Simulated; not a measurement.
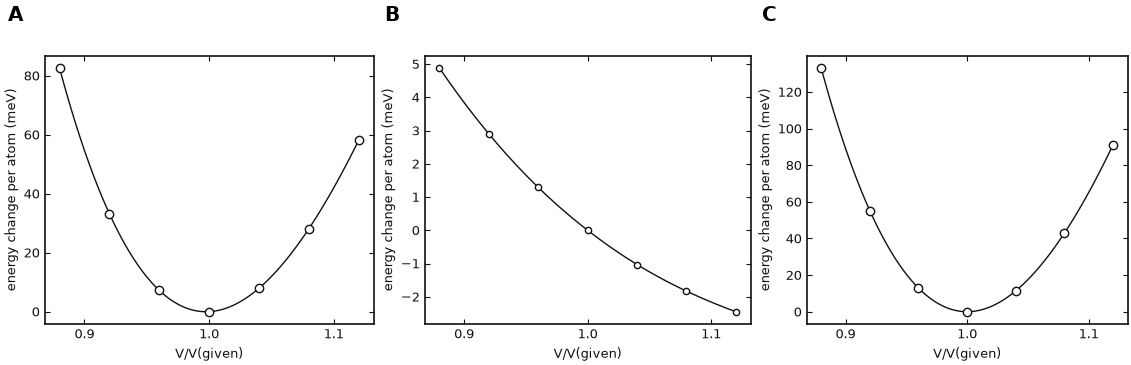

Each panel shows the energy change per atom against V/V(given) for one of these solids: C, Fd-3m (No. 227), 5.8 Å³/atom; Hg, Im-3m (No. 229), 110.2 Å³/atom; Sb, Im-3m (No. 229), 27.7 Å³/atom.

Calculation: plane-wave DFT, scalar-relativistic PAW made under PBE with cores redone for the functional, no dispersion; the given relaxed cell is scaled uniformly, energy at zero smearing counts from the unscaled cell, pressure at the given Fermi-Dirac smearing is positive in compression. Level: revPBE, no spin polarisation.

Match the panels to the solids.

A is Sb (energy change per atom from 0.00 meV to 82.59 meV, V0 27.62 Å³/atom, B0 55.1 GPa); B is Hg (energy change per atom from −2.45 meV to 4.88 meV); C is C (energy change per atom from 0 meV to 133 meV, V0 5.757 Å³/atom, B0 421 GPa).

For Hg, limits of the calculation: no dispersion: the cell expands far past the measured one; the volumes run don't bracket the minimum of the energy, so any equilibrium value is extrapolated.

Run times: 21 timed runs behind this (revPBE equation of state) took 0.44 to 1.5 s of wall time each (median 0.56 s), on 2 threads of Arm Neoverse V1 (where recorded). Some hosts were shared, and the program was a development build.
